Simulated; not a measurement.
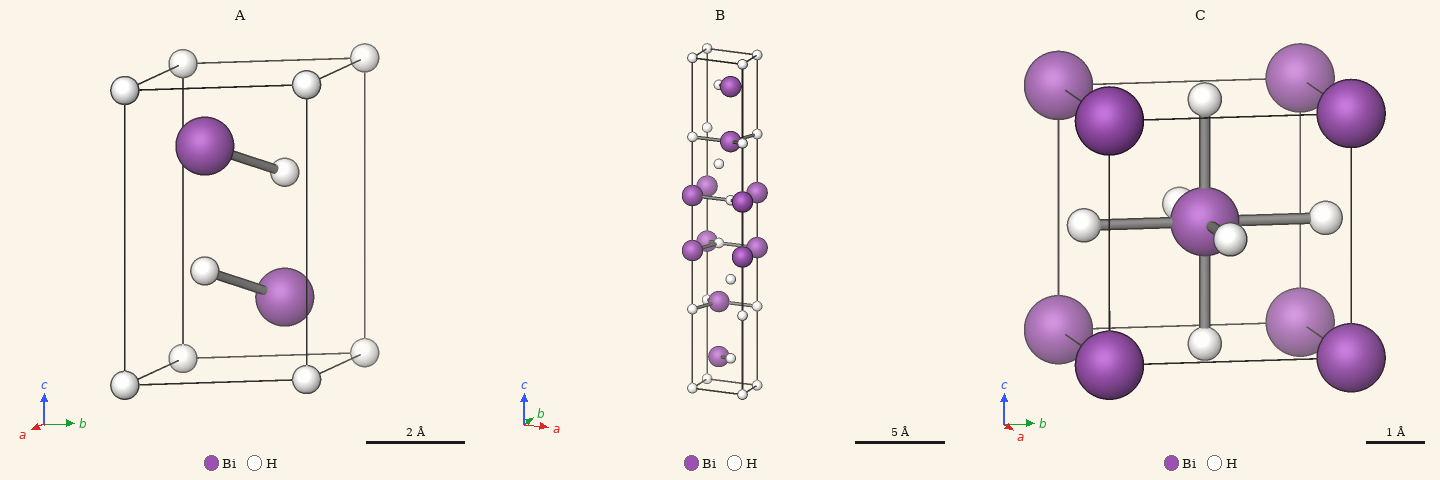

Three structures of Bi₂H₃, each relaxed to rest (conventional cells in solid outline, small ones repeated, each panel with its own scale). Method: DFT PBE, scalar-relativistic, plane waves, PAW, without spin polarisation.

Give the type and space group of each panel.

Answer. A: 5 atoms a cell on a primitive hexagonal lattice, P-3m1; B: 15 atoms a cell on a rhombohedral (trigonal R) lattice, R-3m; C: 5 atoms a cell on a primitive cubic lattice, Pm-3m.

Which of these is lowest in energy, and how far above it do the others lie?

Answer. B, then A (+50 meV/atom) and C (+155 meV/atom), energies at zero smearing.

Collect the results in a table.

Answer.
| panel | structure | E − E(lowest) (meV/atom) | volume (Å³/atom) | gap (eV) |
| --- | --- | --- | --- | --- |
| B | R-3m | 0 | 16.1 | metal |
| A | P-3m1 | 50 | 15.2 | metal |
| C | Pm-3m | 155 | 15.9 | metal |

Some of these may be structure types tried for this composition rather than known phases, and the most stable form need not be among them. Gaps are taken on the k-mesh, the band path or extra points of each run.

Run times: 3 timed runs behind this (PBE cell relaxation; inputs of 5 atoms) needed 23 to 73 s of wall time each, on one thread of Arm Neoverse V1 or Intel Xeon Platinum 8488C (Sapphire Rapids). The hosts were shared, so the times are rough. The program was a development build.
